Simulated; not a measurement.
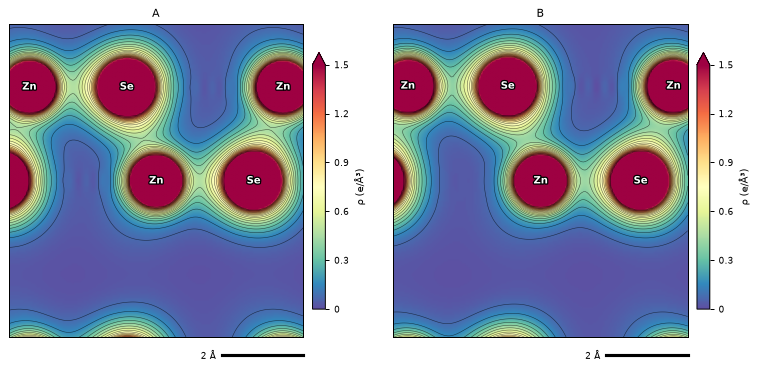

ZnSe. The valence charge density (pseudo) of two cells that differ in size and shape, on the (110) plane of each (indices in the axes of the calculation cell), at one length scale and on one colour scale: B has 23.1 Å³ an atom and A 21.6.

These are results of an electronic-structure code, DFT, r2SCAN, plane waves, PAW, not measurements.

In a PAW calculation such maps are meaningful between the atoms, not at the nuclei.

Question: What changes from the larger cell to the smaller?

Answer: From the larger cell to the smaller, the shortest Zn–Se contact goes from 2.46 to 2.40 Å, and the density at its midpoint from 0.46 to 0.51 e/Å³; the pressure goes from −0.9 to 3.8 GPa; the Kohn–Sham gap goes from 1.9 eV to 2.1 eV.

Of two timed runs behind this (r2SCAN single point; inputs of 4 atoms), the shorter took 11 s of wall time and the longer 13 s, on 2 threads of Intel Xeon 6975P-C (Granite Rapids). The hosts were shared, so the times are rough. The program was a development build.
